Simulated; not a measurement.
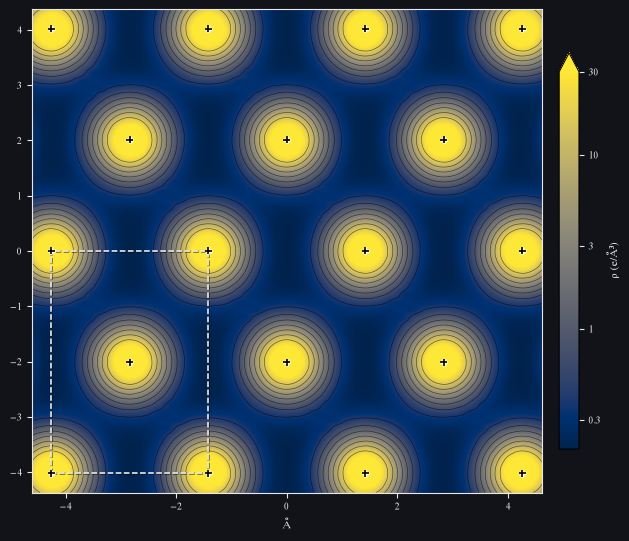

The valence charge density (pseudo) on a plane through atoms (crosses mark nuclei in the plane).

All numbers below come from DFT, r2SCAN, plane waves (500 eV) with PAW, scalar-relativistic.

Candidates:
A. W, a = 2.86 Å, b = 2.86 Å, c = 5.15 Å, α = 90.00°, β = 90.00°, γ = 120.00°. Space group P6₃/mmc; set up as W, hcp; a generated structure, not necessarily the stable one; changed on purpose from its base cell (volume × 1.12); computed pressure about −27 GPa in this cell.
B. Hg, a = 3.42 Å, b = 3.42 Å, c = 5.47 Å, α = 90.00°, β = 90.00°, γ = 120.00°. Space group P6₃/mmc; set up as Hg, hcp; a generated structure, not necessarily the stable one; a base cell at its own volume.
C. Cu, a = 2.84 Å, b = 2.84 Å, c = 2.84 Å, α = 90.00°, β = 90.00°, γ = 90.00°. Space group Im-3m; set up as Cu, bcc; a generated structure, not necessarily the stable one; computed without spin polarisation.

### Which system is this?

Candidate C: Cu on the (11̄0) plane of the conventional cell, which holds Cu. Cu–Cu (2.46 Å): ρ at the midpoint is about 0.3 e/Å³.

Time and hardware: 3 timed runs behind this took 11 to 15 s of wall time each, on one thread of Intel Xeon Platinum 8259CL (Skylake/Cascade Lake). Launch command: `dft run input.yaml --threads 1 --pin off --max-ram 3584MiB --backend cpu --events-out ev --progress --plain --runs-dir out`. The hosts were shared, and the program was a development build.
